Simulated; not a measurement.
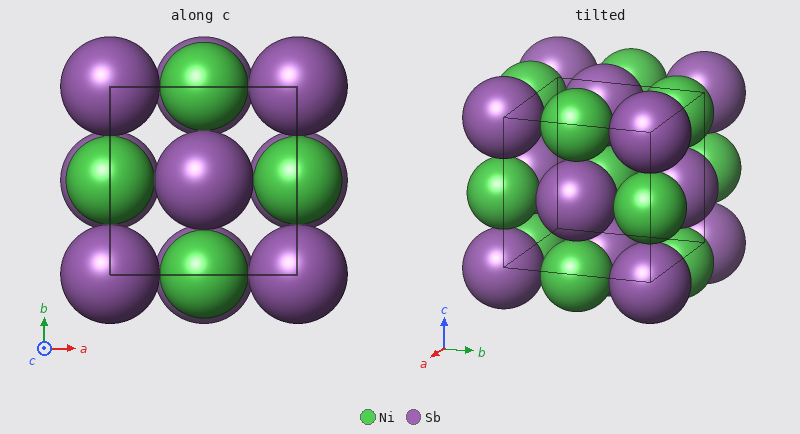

A space-filling picture of a crystal structure, seen along the c axis and slightly off an axis. One conventional unit cell is framed, with atoms on its boundary repeated.

NiSb, space group Fm-3m (No. 225), a = 5.22 Å, b = 5.22 Å, c = 5.22 Å, α = 90.00°, β = 90.00°, γ = 90.00°.

Results below were computed with DFT r2SCAN, scalar-relativistic, plane waves, PAW; the settings were 500 eV cutoff, k-points about 0.28 Å⁻¹ apart, Gaussian smearing of 0.05 eV, collinear spins.

Predict the gap.

Answer. No gap: in this calculation bands cross the Fermi level.

What pressure does the cell stand under at this volume?

Answer. The computed pressure is 0.0 GPa, close to zero.

The structure comes from a structure type filled with these elements by a generator (whether the compound takes this form wasn't checked). Earlier steps of the study, as a rule a relaxation of our own, may have changed the cell and positions, so they can lie some per cent off the listed ones. The program was used for an electronic-structure calculation on it.

Run time: the r2SCAN single point behind this (4 atoms in its input) took 3.8 min (wall time) on 2 threads of Arm Neoverse V1, with a peak memory of 1.2 GiB. Command: `dft run input.yaml --threads 2 --pin off --max-ram 2662MiB --backend cpu --events-out ev --progress --plain --runs-dir out`. The host was shared with other jobs. The program was a development build.
